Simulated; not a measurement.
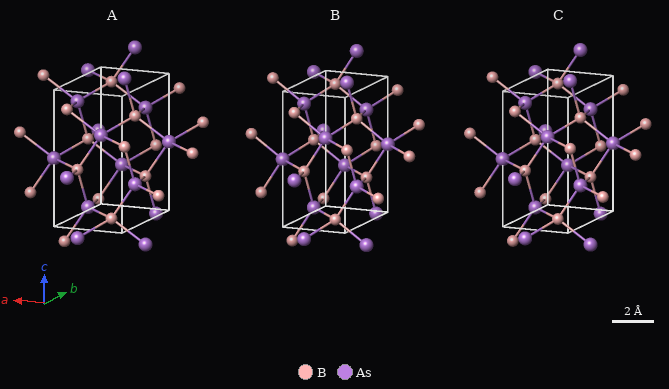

3 geometries from one relaxation of crystalline BAs (a generated structure, set up in C222) (coarse preliminary run), in shuffled order. Style: ball-and-stick. Shown: the cell of the calculation, from a free direction.

Level of theory: DFT PBE, scalar-relativistic, plane waves, PAW. Settings: plane-wave cutoff 420 eV; k-point mesh 6 × 6 × 2; occupations gaussian; smearing width 0.1 eV; no spin polarisation; cell and atoms relaxed; force threshold 0.04 eV/Å; at most 70 steps.

Question: Put them in the order of the run, from the start to the converged end.

Answer: B, C, A. They are steps 0, 1, 7, at +223 meV per atom, +48.0 meV per atom relative to the last. After 5 accepted moves (7 points after the start) the energy has fallen by 223 meV per atom. Largest force component: 0.043 eV/Å at the start, 0.00072 eV/Å at the end. The pressure goes from 33.83 to 0.00 GPa. The SCF was repeated twice at an unchanged geometry on a basis and grid sized afresh for the cell, which shifted the energy by 3.7 meV per atom at most. No atom moves by more than 0.005 Å relative to the cell. The drawn cell changes as follows: a = b 3.170 → 3.456 Å (+9.0 %), c 7.517 → 7.591 Å (+1.0 %), γ 120.0° → 120.5°; the volume changes by +19.4 %. Near-neighbour distances that change, for instance: As–B 2.020 → 2.141 Å. Bond angles that change, for instance: B–As–B 103.3° → 107.6°, As–B–As 103.3° → 107.6°, As–B–As 103.3° → 107.2°. The space group stays C222 (No. 21).

Limits of the set-up: the k-point mesh is coarse for a cell with partly filled bands.

Run time: the PBE cell relaxation behind this (6 atoms in its input) took 42 s of wall time on one thread of Arm Neoverse V2, with a peak memory of 0.33 GiB. Launch command: `dft run input.yaml --threads 1 --pin off --max-ram 2560MiB --backend cpu --events-out ev --progress --plain --runs-dir out`. The host was shared, so the time is rough. The program was a development build.
